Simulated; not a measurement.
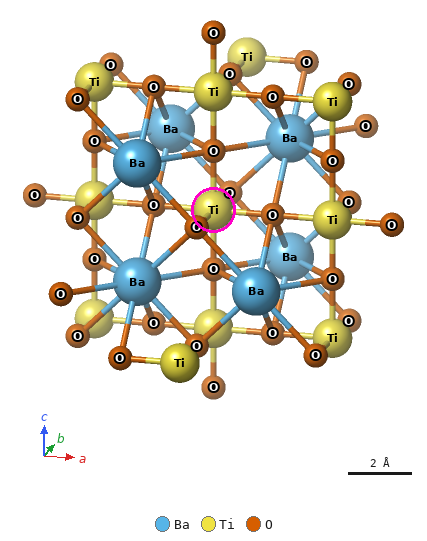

Perfect BaTiO₃. Style: ball-and-stick. Shown: the atoms within 6.0 Å of one point, in a slice 5.0 Å thick across the line of sight, from a free direction.

All numbers below come from an electronic-structure code, DFT, PBEsol, PAW, plane waves. Settings: plane-wave cutoff 420 eV; k-point mesh 1 × 1 × 1; mesh shifted by (0.25, 0.25, 0.25); collinear spin. Fermi-Dirac smearing of 0.01 eV. The axes drawn are those of the host's conventional cell.

A titanium atom is replaced by boron at the ringed place, in charge state 0. The supercell has 40 sites, and the atoms are relaxed at the host's cell.

> How do the neighbours respond?

In the host the Ti atom has 6 O at 1.99 Å; the B atom ends with 3 O at 1.39 Å. Of the host's atoms, an oxygen atom moves furthest from its site, by 0.24 Å. The B atom itself moves about 0.98 Å from where it was put, the exact value depending on how a shift of the host is counted. The cell's net moment is 1.00 μB.

The relaxed defect, seen from the same direction:

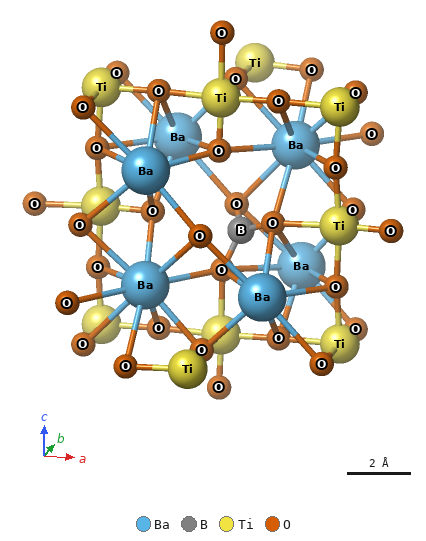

Limits of the set-up: the periodic images lie only 7.9 Å apart, so the values are limited by the cell's size.

Timing: the PBEsol relaxation behind this (40 atoms in its input) took 2.1 min on 7 threads of Arm Neoverse V2. Launch command: `dft run in.yaml --threads 7 --pin off --max-ram 13300MiB --runs-dir r --events-out ev --progress --plain`. The machine was shared, and the program was a development build.
